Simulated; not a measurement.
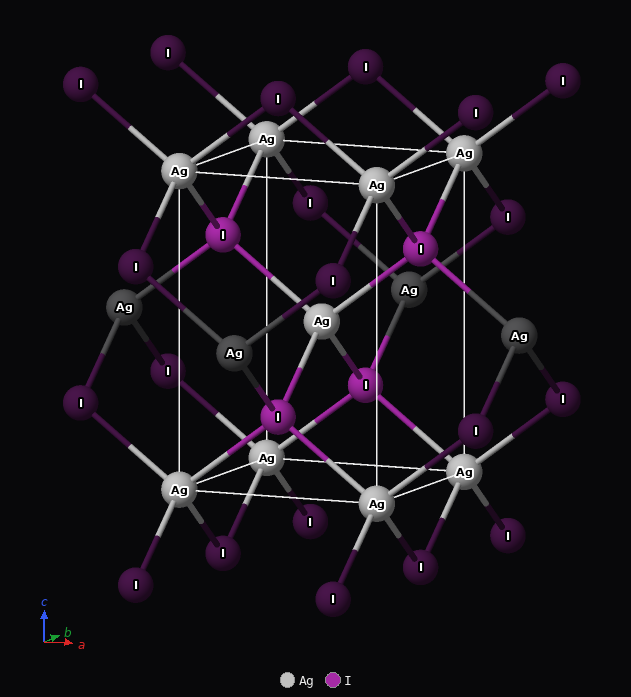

View slightly off an axis, drawn as a ball-and-stick model. Lines trace the edges of the conventional unit cell. The first bonded neighbours in the surrounding cells are also shown, in fainter colours.

AgI, space group I-4m2 (No. 119), a = 4.651 Å, b = 4.651 Å, c = 6.951 Å, α = 90.00°, β = 90.00°, γ = 90.00°. The structure was taken from a structure type filled with these elements by a generator (whether the compound takes this form wasn't checked). The cell was then strained or its atoms displaced on purpose. An electronic-structure calculation with the program was run on it.

This one geometry was computed with an electronic-structure code (DFT, plane waves, PAW) at three levels of theory: HSE06, r2SCAN and PBE. It was relaxed with r2SCAN and then strained.

> How does the band gap change with the level of theory?

PBE: a gap of 1.31 eV, direct; r2SCAN: a gap of 1.80 eV, direct; HSE06: a gap of 2.48 eV, direct.

> Collect the results in a table.

| level | cutoff (eV) | k-mesh of the run's cell | gap (eV) | pressure (GPa) |
| --- | --- | --- | --- | --- |
| HSE06 | 420 | 4×4×4 | 2.48 | -0.8 |
| r2SCAN | 500 | 6×6×6 | 1.80 | -1.4 |
| PBE | 420 | 6×6×6 | 1.31 | -0.8 |

Gaps are taken on the k-mesh, the band path or extra points of each run.

Wall-clock times with 2 atoms in the input: PBE single point, 2.1 s; r2SCAN single point, 4.3 s; HSE06 single point, 25 s. They ran on 4 threads (processor not recorded). Each time covers all that its run computed. The program was a development build.
